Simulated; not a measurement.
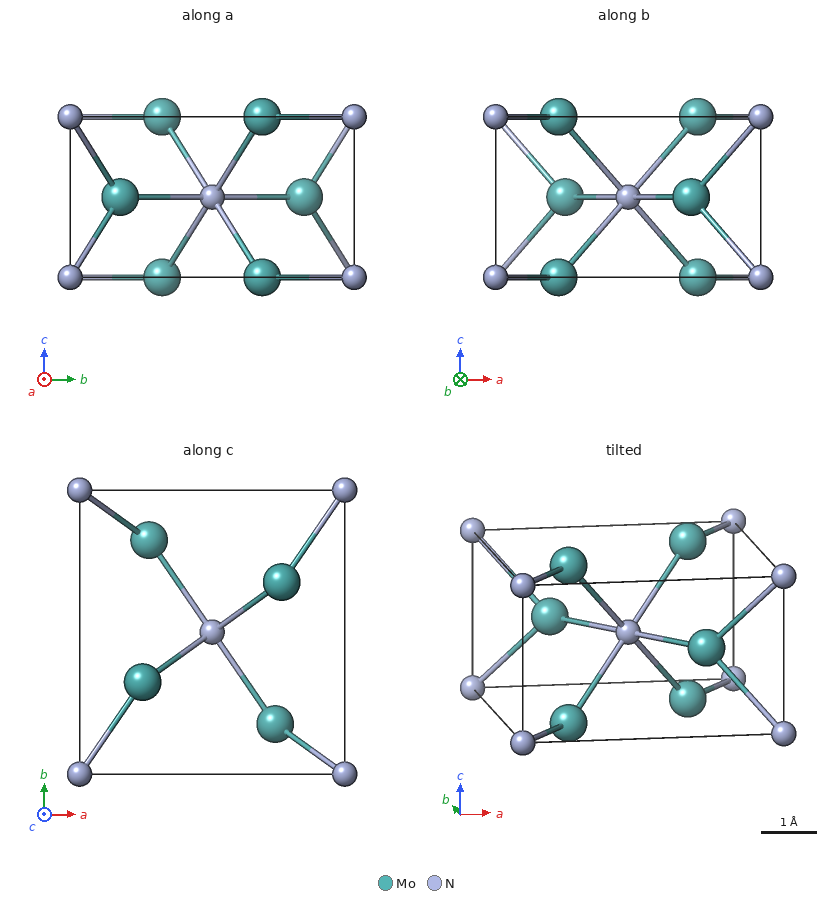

Crystal structure, ball-and-stick style, seen along the a axis, along the b axis, along the c axis and slightly off an axis. One conventional unit cell is framed, with atoms on its boundary repeated.

Lattice parameters: a = 4.840 Å, b = 5.184 Å, c = 2.931 Å, α = 90.00°, β = 90.00°, γ = 90.00°.

**Transcribe the picture into a table of Wyckoff sites, with free fractional coordinates to two decimals.**

Space group Pnnm (No. 58).
```
atom  site     x     y     z
  Mo    4g  0.24  0.32  0.00
   N    2a  0.00  0.00  0.00
```

Its origin is a structure type filled with these elements by a generator (whether the compound takes this form wasn't checked). It is drawn as it came out of a relaxation with DFT PBE, scalar-relativistic, plane waves, PAW.

Timing: the PBE cell relaxation behind this (6 atoms in its input) took 2 min of wall time on one thread of Intel Xeon Platinum 8488C (Sapphire Rapids), with a peak memory of 0.66 GiB. The host was shared, so the time is rough. The program was a development build.
